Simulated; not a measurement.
# PbSe (Clausthalite, Fm-3m): modes against biaxial strain in the (001) plane

Aim: how do the optical modes of PbSe (Clausthalite, Fm-3m) shift and split under this strain?

Main program and level: unnamed code; DFT LDA, scalar-relativistic, plane waves, PAW; PAW set soft_1.

## Step 1: Starting point

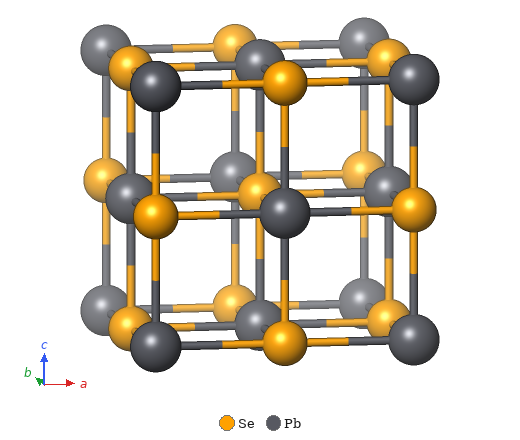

The starting structure, seen slightly off an axis (selenium orange, lead dark grey). This picture shows the conventional cell, with its axes. Some periodic images of atoms are drawn too.

## Step 2: Relaxation

The cell and atoms are relaxed, since residual forces and stress would shift the frequencies.

input.yaml reads:

```yaml
crystal:
  lattice:
    - [0.0, 3.06065, 3.06065]
    - [3.06065, 0.0, 3.06065]
    - [3.06065, 3.06065, 0.0]
  atoms:
    - { symbol: Se, position: [0.5, 0.5, 0.5] }
    - { symbol: Pb, position: [0.0, 0.0, 0.0] }
kpoints:
  mp_grid: { grid: [10, 10, 10] }
hamiltonian:
  xc: lda
  pseudopotentials: { kind: paw, paw: { folder: soft_1 }, xc_functional: pbe }
scf:
  occupations: { method: gaussian, width: 0.01 }
output:
  forces: true
  stress: true
  eigenvalues: true
relax:
  adjacent_minimum: "off"
  f_tol: 0.005
  max_steps: 80
  cell: { stress_tol: 0.05 }
```

Command:

```
> dft run input.yaml --threads 4 --pin off --max-ram 10240MiB --backend cpu --events-out ev --progress --plain --runs-dir out
```

Numbers of over 12 decimals in the logs are rounded to 6 here.

Log:

```text
Engine: dft, x86_64-unknown-linux-gnu
Pseudopotentials: kind: paw
Pseudopotential: Se, paw, valence charge 16, recommended cutoff 420 eV (normal), soft_1/Se.paw
Pseudopotential: Pb, paw, valence charge 14, recommended cutoff 420 eV (normal), soft_1/Pb.paw
Functional definition: SPW92
  exchange = slater_x
  correlation = pw_c
Crystal: 2 atoms, lattice volume = 57.342 Å³
Basis set: ecut = 420 eV, 1139 PW (Γ)
Bands: 19, of which v1, the nominal top of the filled ones, is band 15 counted from 1 (14 counted from 0)
Symmetry: 48 space group operations
Space group: Fm-3m (ITA 225), of the structure as read, at distance tolerance 3.9e-5 Å
k-points: 47 of 1000
Non-local potential: Se, projectors of the file, l = 0: 2, l = 1: 2, l = 2: 3, l = 3: 1
Non-local potential: Pb, projectors of the file, l = 0: 2, l = 1: 2, l = 2: 2, l = 3: 1
PAW form: soft (Blöchl's): semilocal exchange-correlation on the pseudo side does not see the compensation charge
PAW frozen core: Se, regenerated for the run's functional, and the local potential with it (the file was generated under x = pbe(κ = 0.804, μ = 0.219515), c = pbe(β = 0.066725))
PAW frozen core: Pb, regenerated for the run's functional, and the local potential with it (the file was generated under x = pbe(κ = 0.804, μ = 0.219515), c = pbe(β = 0.066725))
PAW one-centre angular grid: Se, 590 points (default); XC on 64 Gauss nodes
PAW one-centre angular grid: Pb, 590 points (default); XC on 64 Gauss nodes
Initial density: superposition of atomic densities (chi_scale 0.1, normalization cell, long waves kept (reshape's long-wave potential 0.00 eV rms))
Initial wavefunctions: pseudopotential atomic-orbital guess
Functional: x = slater, c = lda
SCF iter   1: F=—  HF=-16988.541381 eV  |F-HF|=—  |Δ(HF+E_count)|=         —  Δρ=2.02e-2  dr2=3.73e-1  ethr=3.10e-3  ⟨swp⟩=6.9  Hψ=4477  notcnv=0
preconditioner: auto → none  [insulator: Δε(μ)=0.396 eV  Ē_g=15.143 eV  σ=0.010 eV  W_gap=1.00  n_scr=14 (ndim 8)  ℏωp=21.9 eV  f_vac=0.000  D(μ)=0.00/eV (n_scr^D=0)  ε∞_Penn≈3.1]
SCF iter   2: F=—  HF=-16988.459046 eV  |F-HF|=—  |Δ(HF+E_count)|=   8.23e-2  Δρ=9.71e-3  dr2=8.27e-2  ethr=1.24e-3  ⟨swp⟩=2.0  Hψ=1438  notcnv=0
SCF iter   3: F=—  HF=-16988.437164 eV  |F-HF|=—  |Δ(HF+E_count)|=   2.19e-2  Δρ=9.03e-4  dr2=3.10e-4  ethr=2.76e-4  ⟨swp⟩=2.5  Hψ=1255  notcnv=0
SCF iter   4: F=—  HF=-16988.436968 eV  |F-HF|=—  |Δ(HF+E_count)|=   1.96e-4  Δρ=2.96e-4  dr2=1.93e-5  ethr=1.03e-6  ⟨swp⟩=2.0  Hψ=2034  notcnv=0
SCF iter   5: F=—  HF=-16988.436966 eV  |F-HF|=—  |Δ(HF+E_count)|=   1.94e-6  Δρ=8.78e-5  dr2=2.52e-6  ethr=6.45e-8  ⟨swp⟩=2.0  Hψ=1598  notcnv=0
SCF iter   6: F=-16988.436965 eV  HF=-16988.436965 eV  |F-HF|=2.28e-8  |Δ(HF+E_count)|=   4.07e-7  Δρ=1.97e-5  dr2=6.30e-8  ethr=3.33e-10  ⟨swp⟩=4.3  Hψ=4691  notcnv=0
SCF 1 converged in 6 iterations: F = -16988.436965 eV  dr2 = 6.30e-8
  greatest PAW one-centre occupation: 1.000 electrons in one spin orbital (limit 2), on the Se atom at site 0 (counted from 0), in its partial waves of l = 2
relax step   1: F+E_penalty+E_count = -16988.43696518 eV  Δ(F+E_penalty+E_count) = +0.000e0 eV  max|allowed force component| = 4.240e-30 eV/Å  Δτ_max = 0.0000 Å  P = -2.100 GPa  Ω = 57.342 Å³  (6 SCF iters, dr2 threshold 1.00e-7 eV, accepted)
Crystal: 2 atoms, lattice volume = 53.999 Å³
Basis set: ecut = 420 eV, 1067 PW (Γ)
Initial density: handed on by an earlier stage of this run
Initial wavefunctions: those handed on with the density
iter 1 solved again at ethr=4.56e-6 eV; its pass at ethr=3.10e-3 eV (dr2=1.37e-3 eV) is discarded
SCF iter   1: F=—  HF=-16988.448495 eV  |F-HF|=—  |Δ(HF+E_count)|=         —  Δρ=1.33e-3  dr2=1.29e-3  ethr=4.56e-6  ⟨swp⟩=2.5  Hψ=6004  notcnv=0
preconditioner: auto → none  [insulator: Δε(μ)=0.017 eV  Ē_g=15.415 eV  σ=0.010 eV  W_gap=0.77  n_scr=14 (ndim 8)  ℏωp=22.6 eV  f_vac=0.009  D(μ)=0.44/eV (n_scr^D=0)  ε∞_Penn≈3.1]
SCF iter   2: F=—  HF=-16988.448202 eV  |F-HF|=—  |Δ(HF+E_count)|=   2.93e-4  Δρ=6.54e-4  dr2=2.88e-4  ethr=4.31e-6  ⟨swp⟩=2.0  Hψ=1108  notcnv=0
SCF iter   3: F=—  HF=-16988.448141 eV  |F-HF|=—  |Δ(HF+E_count)|=   6.18e-5  Δρ=9.21e-5  dr2=2.66e-6  ethr=9.59e-7  ⟨swp⟩=2.0  Hψ=1265  notcnv=0
SCF iter   4: F=—  HF=-16988.448138 eV  |F-HF|=—  |Δ(HF+E_count)|=   2.90e-6  Δρ=3.11e-5  dr2=1.72e-7  ethr=8.88e-9  ⟨swp⟩=2.0  Hψ=1598  notcnv=0
iter 5 did not close the SCF: its close was put off for the readings that it lacked (scf_convergence_deferred on its scf_iter line)
SCF iter   5: F=-16988.448138 eV  HF=-16988.448138 eV  |F-HF|=3.79e-9  |Δ(HF+E_count)|=   2.03e-8  Δρ=3.08e-6  dr2=2.77e-9  ethr=5.72e-10  ⟨swp⟩=2.0  Hψ=1598  notcnv=0
SCF iter   6: F=-16988.448138 eV  HF=-16988.448138 eV  |F-HF|=2.58e-10  |Δ(HF+E_count)|=   1.92e-9  Δρ=8.12e-7  dr2=3.59e-10  ethr=9.23e-12  ⟨swp⟩=1.0  Hψ=2697  notcnv=0
SCF 2 converged in 6 iterations: F = -16988.448138 eV  dr2 = 3.59e-10
relax step   2: F+E_penalty+E_count = -16988.44813767 eV  Δ(F+E_penalty+E_count) = -1.117e-2 eV  max|allowed force component| = 1.972e-29 eV/Å  Δτ_max = 0.0000 Å  P = +1.199 GPa  Ω = 53.999 Å³  energy of the carried Pulay correction = +5.148e-4 eV  (6 SCF iters, dr2 threshold 2.00e-7 eV, accepted)
Crystal: 2 atoms, lattice volume = 55.168 Å³
iter 1 solved again at ethr=8.09e-7 eV; its pass at ethr=3.10e-3 eV (dr2=2.43e-4 eV) is discarded
SCF iter   1: F=—  HF=-16988.452308 eV  |F-HF|=—  |Δ(HF+E_count)|=         —  Δρ=5.00e-4  dr2=1.90e-4  ethr=8.09e-7  ⟨swp⟩=2.5  Hψ=6151  notcnv=0
preconditioner: auto → none  [insulator: Δε(μ)=0.059 eV  Ē_g=15.321 eV  σ=0.010 eV  W_gap=1.00  n_scr=14 (ndim 8)  ℏωp=22.4 eV  f_vac=0.016  D(μ)=0.00/eV (n_scr^D=0)  ε∞_Penn≈3.1]
SCF iter   2: F=—  HF=-16988.452265 eV  |F-HF|=—  |Δ(HF+E_count)|=   4.29e-5  Δρ=2.44e-4  dr2=3.25e-5  ethr=6.34e-7  ⟨swp⟩=2.0  Hψ=1240  notcnv=0
SCF iter   3: F=—  HF=-16988.452261 eV  |F-HF|=—  |Δ(HF+E_count)|=   4.26e-6  Δρ=1.05e-4  dr2=6.91e-6  ethr=1.08e-7  ⟨swp⟩=2.9  Hψ=1590  notcnv=0
SCF iter   4: F=-16988.452260 eV  HF=-16988.452260 eV  |F-HF|=3.82e-10  |Δ(HF+E_count)|=   8.38e-7  Δρ=1.61e-5  dr2=5.73e-8  ethr=6.67e-10  ⟨swp⟩=4.4  Hψ=4208  notcnv=0
SCF 3 converged in 4 iterations: F = -16988.452260 eV  dr2 = 5.73e-8
relax step   3: F+E_penalty+E_count = -16988.45225967 eV  Δ(F+E_penalty+E_count) = -4.122e-3 eV  max|allowed force component| = 1.512e-30 eV/Å  Δτ_max = 0.0000 Å  P = -0.031 GPa  Ω = 55.168 Å³  energy of the carried Pulay correction = +3.297e-4 eV  (4 SCF iters, dr2 threshold 2.00e-7 eV, accepted)
Initial wavefunctions: pseudopotential atomic-orbital guess (no wavefunctions were taken with the density)
iter 1 solved again at ethr=5.82e-8 eV; its pass at ethr=3.10e-3 eV (dr2=1.74e-5 eV) is discarded
SCF iter   1: F=—  HF=-16988.451942 eV  |F-HF|=—  |Δ(HF+E_count)|=         —  Δρ=4.30e-5  dr2=1.65e-7  ethr=5.82e-8  ⟨swp⟩=3.5  Hψ=7317  notcnv=0
preconditioner: auto → none  [insulator: Δε(μ)=0.058 eV  Ē_g=15.325 eV  σ=0.010 eV  W_gap=1.00  n_scr=14 (ndim 8)  ℏωp=22.4 eV  f_vac=0.016  D(μ)=0.00/eV (n_scr^D=0)  ε∞_Penn≈3.1]
SCF iter   2: F=—  HF=-16988.451942 eV  |F-HF|=—  |Δ(HF+E_count)|=   3.83e-7  Δρ=2.13e-5  dr2=3.99e-8  ethr=5.49e-10  ⟨swp⟩=2.0  Hψ=1595  notcnv=0
SCF iter   3: F=—  HF=-16988.451942 eV  |F-HF|=—  |Δ(HF+E_count)|=   3.04e-8  Δρ=4.88e-6  dr2=8.13e-9  ethr=1.33e-10  ⟨swp⟩=2.1  Hψ=1113  notcnv=0
SCF iter   4: F=—  HF=-16988.451942 eV  |F-HF|=—  |Δ(HF+E_count)|=  6.33e-10  Δρ=1.29e-6  dr2=1.03e-9  ethr=2.71e-11  ⟨swp⟩=2.8  Hψ=1532  notcnv=0
SCF iter   5: F=-16988.451942 eV  HF=-16988.451942 eV  |F-HF|=1.09e-11  |Δ(HF+E_count)|=  3.06e-10  Δρ=2.67e-7  dr2=1.83e-11  ethr=1.00e-12  ⟨swp⟩=4.9  Hψ=4870  notcnv=0
SCF 4 converged in 5 iterations: F = -16988.451942 eV  dr2 = 1.83e-11
relax step   4: F+E_penalty+E_count = -16988.45194164 eV  Δ(F+E_penalty+E_count) = +3.180e-4 eV  max|allowed force component| = 2.627e-30 eV/Å  Δτ_max = 0.0000 Å  P = -0.033 GPa  Ω = 55.168 Å³  stress off target by 3.26e-2 GPa  SCF on the basis re-selected at this cell (its energy is not comparable with the rows above)  (5 SCF iters)
basis re-selected at this cell: Δ(F+E_penalty+E_count) = +3.180e-4 eV, ΔP = -0.001 GPa vs the last step (what re-selecting the basis moved, of the pressure what is left beyond the Pulay correction that the steps carried, after the strain that the cell walked since its last selection, with what the two solves' SCF thresholds leave and, on support functions, any second-order correction that the steps lacked; it is no m [...]
SCF converged after 5 iterations
Free energy (F): -16988.451942 eV
Harris-Foulkes:  -16988.451942 eV  (|F-HF|=1.09e-11)
Internal energy: -16988.451942 eV  (E = F + TS)
E sigma→0 (E₀):  -16988.451942 eV
Fermi energy:    9.288013 eV
--- Per-component energies (eV) ---
  E_band       = -423.557680
  E_kinetic    = 404.605412
  E_local      = -3666.318028  (includes V_loc(G=0)·N_el)
  E_nonlocal   = -40.968611
  E_hartree    = 1786.495416
  E_xc         = -290.401987
  E_vxc        = -230.887854  (∫ρ·V_xc dr)
  E_paw        = -12133.242461  (= ΣΔE_a)
  E_vpaw       = -462.978955  (= ΣTr[D̂ρ^β])
  E_aug_tail   = -0.000354  (compensation charges beyond the density's cutoff)
  E_ewald      = -3050.761064
  E_core_change = 2.139736  (= ΣΔE_core)
  E_smearing   = -0.000000  (= −TS)
  E_closure    = 0.000000  (closes the sum)
  Σ components = -16988.451942   (vs F -16988.451942, Δ=0.00e0)
--- Forces (eV/Å), atoms counted from 1 ---
  atom   1  Se    -0.00000000     0.00000000    -0.00000000
  atom   2  Pb    -0.00000000     0.00000000     0.00000000
  max |Σ_I F_I| component: 5.26e-30 eV/Å
--- Stress (GPa, compression-positive) ---
       -0.032648      -0.000000      -0.000000
       -0.000000      -0.032648      -0.000000
       -0.000000      -0.000000      -0.032648
  P = ⅓ Tr σ = -0.0326 GPa (-0.326 kbar)
--- Band table (eV; the first three rows and the last of 47) ---
  k-point 0: bands = [... 11 lower, 2.8590, 7.2143, 7.2143, 7.2143, 13.9346, 13.9346, 13.9346, 15.6754]
  k-point 1: bands = [... 11 lower, 2.5700, 7.2432, 7.2432, 7.4195, 13.1387, 13.4451, 13.4451, 15.4965]
  k-point 2: bands = [... 11 lower, 1.8774, 7.3292, 7.3292, 7.8706, 11.8747, 12.5163, 12.5163, 15.4695]
  k-point 46: bands = [... 11 lower, 1.0245, 4.4480, 5.0020, 7.9898, 11.4909, 13.7529, 14.5167, 16.2368]
--- Relaxed structure (3 steps of the walk, 3 accepted, 1 SCFs on fresh bases) ---
  F+E_penalty+E_count = -16988.45194164 eV   max|allowed force component| = 2.627e-30 eV/Å   (the final SCF, on the basis selected at the relaxed cell)
  cell:  # Å, volume = 55.1677 Å³
    - [0, 3.021470, 3.021470]
    - [3.021470, 0, 3.021470]
    - [3.021470, 3.021470, 0]
  atoms:
    - { symbol: Se, position: [0.5, 0.5, 0.5] }
    - { symbol: Pb, position: [0, 0, 0] }
```

Wall time 9.1 s (4 threads of AMD EPYC (Zen 3), shared host); peak memory 0.4 GiB; 22 s of CPU time.

Relaxation path:

```tsv
step	energy less that of the first step (eV)	largest force component (eV/Å)	pressure (GPa)	volume (Å³)
1	0.0000	0.0000	-2.10	57.34
2	-0.0112	0.0000	1.20	54.00
3	-0.0153	0.0000	-0.03	55.17
4*	-0.0150	0.0000	-0.03	55.17
```

Relaxation steps marked * repeat the geometry before them on a plane-wave basis chosen anew for their cell, so energy and pressure can jump there.

Forces are held to the 48 operations that the run works with; a distortion that breaks them can't arise in this run.

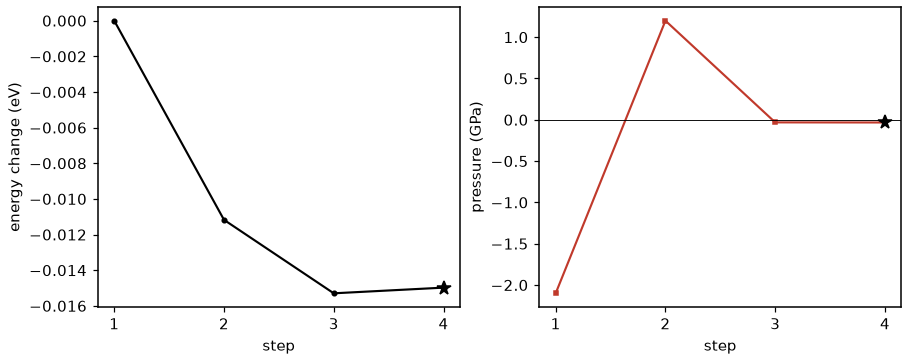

Energy and pressure along the relaxation. Stars mark steps on a basis chosen anew.

```tsv
conventional cell, symmetrised	before	after	change
a (Å)	6.121	6.043	-1.3 %
b (Å)	6.121	6.043	-1.3 %
c (Å)	6.121	6.043	-1.3 %
volume (Å³/atom)	28.67	27.58	-3.8 %
```

The relaxed structure:

```xyz
2
Lattice="0.0000 3.0215 3.0215 3.0215 0.0000 3.0215 3.0215 3.0215 0.0000" Properties=species:S:1:pos:R:3 pbc="T T T"
Se    3.0215    3.0215    3.0215
Pb    0.0000    0.0000    0.0000
```

This step gave:

* pressure: -0.03265 GPa
* volume per atom: 27.58 Å³
* gap on the k-mesh: 0.05845 eV

In this step the volume went from 28.67 to 27.58 Å³/atom.

## Step 3: Tight relaxation

Phonons need small forces and stress, so the relaxation is finished with tight tolerances on 12×12×12 k points.

input.yaml, the sections that differ from step 2:

```yaml
crystal:
  lattice:
    - [0.0, 3.0214696028, 3.0214696028]
    - [3.0214696028, 0.0, 3.0214696028]
    - [3.0214696028, 3.0214696028, 0.0]
  atoms:
    - { symbol: Se, position: [0.5, 0.5, 0.5] }
    - { symbol: Pb, position: [0.0, 0.0, 0.0] }
kpoints:
  mp_grid: { grid: [12, 12, 12] }
output:
  forces: true
  stress: true
  eigenvalues: true
  write_density: true
  write_potential: true
  elf: true
  volumetric_format: npy
relax:
  adjacent_minimum: "off"
  f_tol: 0.001
  max_steps: 60
  cell: { stress_tol: 0.01 }
# hamiltonian, scf: as in step 2
```

Log:

```text
[...]
Crystal: 2 atoms, lattice volume = 55.168 Å³
Basis set: ecut = 420 eV, 1067 PW (Γ)
Bands: 19, of which v1, the nominal top of the filled ones, is band 15 counted from 1 (14 counted from 0)
Symmetry: 48 space group operations
[...]
k-points: 72 of 1728
[...]
k-point 71: bands = [... 11 lower, 0.9759, 4.7181, 4.7181, 8.4065, 11.0081, 14.1517, 14.1517, 16.9940]
--- Relaxed structure (3 steps of the walk, 3 accepted, 1 SCFs on fresh bases) ---
[...]
cell:  # Å, volume = 55.1400 Å³
    - [0, 3.020964, 3.020964]
    - [3.020964, 0, 3.020964]
    - [3.020964, 3.020964, 0]
  atoms:
    - { symbol: Se, position: [0.500000, 0.500000, 0.500000] }
    - { symbol: Pb, position: [0, 0, 0] }
[key lines of the parts left out:]
SCF converged after 4 iterations
Free energy (F): -16988.451681 eV
Fermi energy:    9.296223 eV
P = ⅓ Tr σ = -0.0001 GPa (-0.001 kbar)
```

It took 11 s on 4 threads; peak memory 0.43 GiB.

Little changed from the start: no atom moved by 0.005 Å and no cell edge by 0.1 %.

Numbers from this step:

```yaml
pressure: -8.43e-5 GPa
volume_per_atom: 27.57 Å³
gap_on_the_k_mesh: 0.05652 eV
```

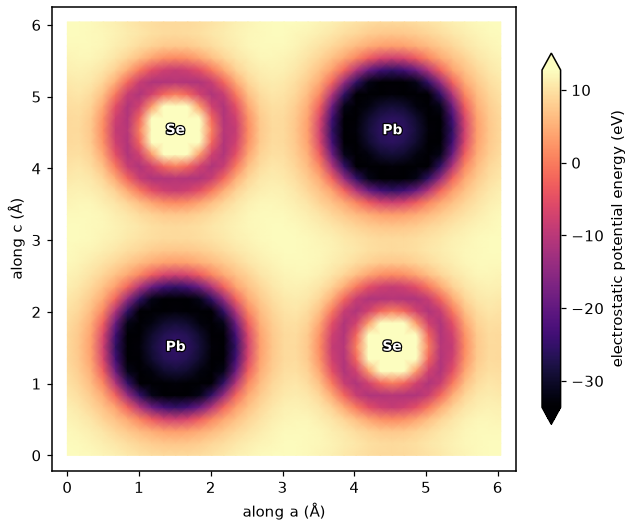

Electrostatic potential energy in the ac plane of the conventional cell at fractional y = 0.000, with atoms of Se and Pb within 0.2 Å of it. With pseudopotentials it is smooth inside the atoms' cores, unlike the true potential. The map starts off the cell's origin, so that atoms lie inside it.

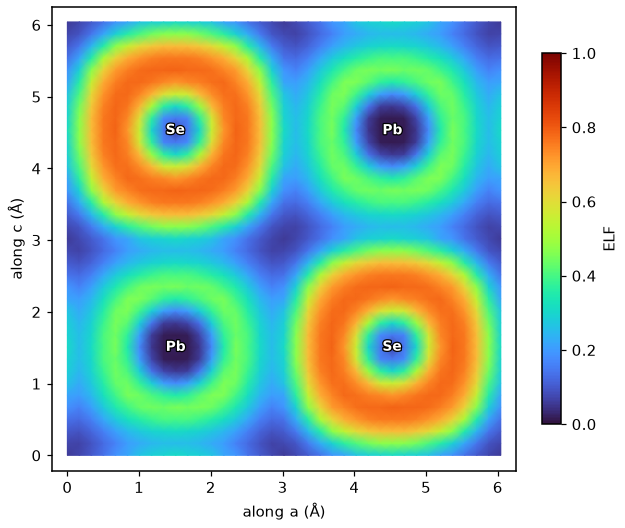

ELF in the ac plane of the conventional cell at fractional y = 0.000, with atoms of Se and Pb within 0.2 Å of it. It is the smooth field of the valence electrons, not physical close to the nuclei. The map starts off the cell's origin, so that atoms lie inside it.

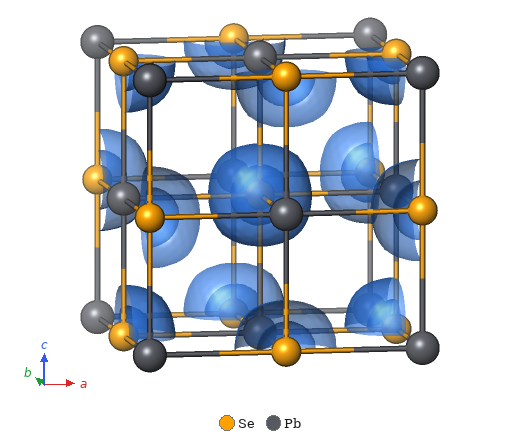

Surface of ELF = 0.71.

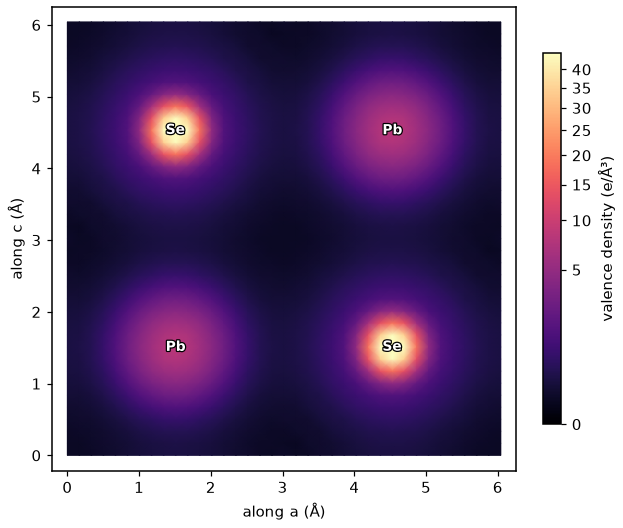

Valence density in the ac plane of the conventional cell at fractional y = 0.000, with atoms of Se and Pb within 0.2 Å of it. It is the smooth field of the valence electrons, not physical close to the nuclei. The map starts off the cell's origin, so that atoms lie inside it. The colour scale is stretched toward low values.

The forces vanish by symmetry and the pressure is 0.000 GPa, within the tolerances set. The cell now holds 27.57 Å³/atom.

[end of part 1 of 2]

[Logs are printed without paths, hosts, clocks, repeated set-up lines and the standing remarks that a program may print on its own settings, such as how far it seeks lower states.]

[Hosts, paths, dates, database ids (printed as entryN), source tags and the programs' standing remarks are cut or masked in the printed files.]
